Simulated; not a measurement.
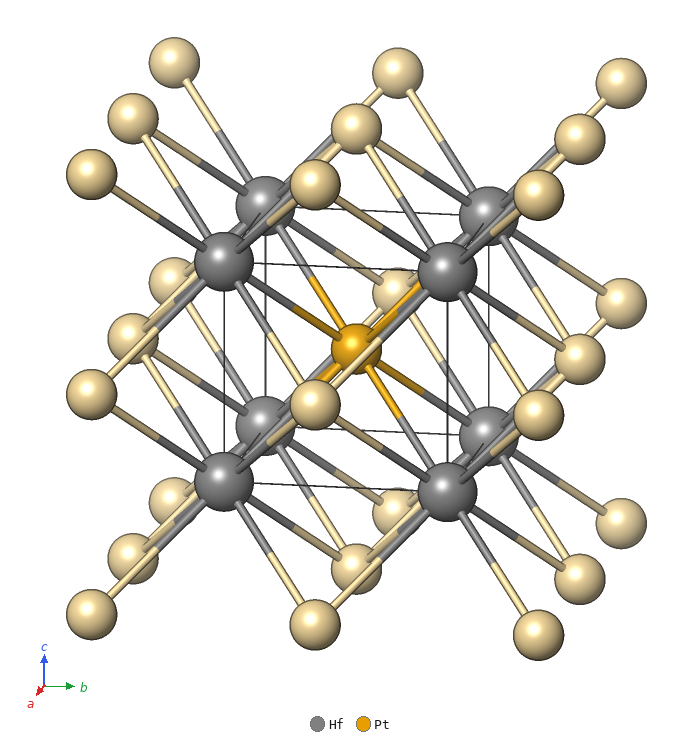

Ball-and-stick representation of a periodic structure, projected slightly off an axis. The conventional unit cell is outlined; an atom on or near a face, edge or corner is repeated at each equivalent position. Bonded neighbours in the next cells are drawn too, in fainter colours.

HfPt, caesium chloride (CsCl, B2) type, space group Pm-3m (No. 221), a = 3.333 Å, b = 3.333 Å, c = 3.333 Å, α = 90.00°, β = 90.00°, γ = 90.00°. The cell started as a structure type known for this compound. Earlier steps of the study may have refined or changed the cell and positions. It went into a calculation with the program.

This one geometry was computed with an electronic-structure code (DFT, plane waves, PAW) at five levels of theory: r2SCAN, PBE, PBEsol, PBE with spin-orbit coupling and LDA.

Which level gives the highest pressure at this volume, and what does that say about its equilibrium volume?

Highest: PBE (0.1 GPa) and PBE with spin-orbit coupling (-0.4 GPa), which points to the largest equilibrium volume. Lowest, with the smallest volume: LDA (-11.1 GPa). Levels within 0.5 GPa of each other can't be told apart.

How does the band gap change with the level of theory?

All levels give a metal.

Collect the results in a table.

| level | cutoff (eV) | k-mesh of the run's cell | gap (eV) | pressure (GPa) |
| --- | --- | --- | --- | --- |
| r2SCAN | 500 | 10×10×10 | metal | -3.4 |
| PBE | 420 | 10×10×10 | metal | 0.1 |
| PBEsol | 420 | 10×10×10 | metal | -6.6 |
| PBE with spin-orbit coupling | 420 | 10×10×10 | metal | -0.4 |
| LDA | 420 | 10×10×10 | metal | -11.1 |

Gaps are taken on the k-mesh, the band path or extra points of each run.

Wall time of the runs with 2 atoms in the input: PBE single point, 1.1 s; LDA single point, 1.6 s; PBEsol single point, 1.7 s; r2SCAN single point, 4.5 s; PBE single point with spin-orbit coupling, 15 s. They ran on 2 threads of Arm Neoverse V2. Launch command: `dft run input.yaml --threads 2 --pin off --max-ram 2662MiB --backend cpu --events-out ev --progress --plain --runs-dir out`. The times give a sense of scale, and aren't a controlled comparison. The hosts were shared, so the times are rough. The program was a development build.
